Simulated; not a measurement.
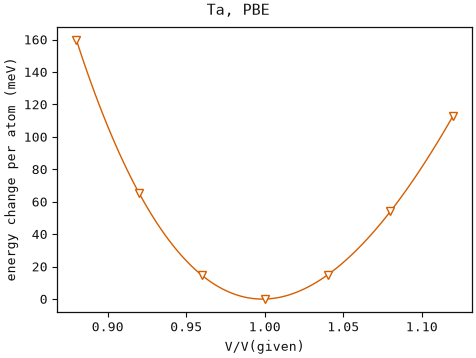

The figure shows the energy change per atom against V/V(given) for Ta, space group Pm-3m (No. 221).

Structure:
```
Ta
1.0
     2.74222    0.00000    0.00000
     0.00000    2.74222    0.00000
     0.00000    0.00000    2.74222
Ta
1
Direct
  0.00000 0.00000 0.00000
```

How it was computed, with an electronic-structure code: plane-wave DFT, scalar-relativistic PAW made under PBE with cores redone for the functional, no dispersion; the given relaxed cell is scaled uniformly, energy at zero smearing counts from the unscaled cell, pressure at the given Fermi-Dirac smearing is positive in compression. Level: PBE, no spin polarisation.

wave cutoff 420 eV; smearing width 0.1 eV; k mesh 13×13×13.

V(given) is 20.62 Å³/atom.

From this curve and the settings, what does the calculation give for the pressure at the same points?

The pressure falls from 23.44 GPa at V/V(given) 0.88 to −12.94 GPa at 1.12, and changes sign near 1.00.

```
V/V(given)  pressure (GPa)
      0.88           23.44
      0.92           13.99
      0.96            6.29
      1.00           -0.01
      1.04           -5.19
      1.08           -9.44
      1.12          -12.94
```

Cost: 7 timed runs behind this (PBE equation of state) took 1.2 to 2.3 s of wall time each (median 1.9 s), on one thread of Intel Xeon Platinum 8259CL (Skylake/Cascade Lake). Launch command: `dft run input.yaml --threads 1 --pin off --max-ram 3584MiB --backend cpu --events-out ev --progress --plain --runs-dir out`. The hosts were shared with other jobs. The program was a development build.
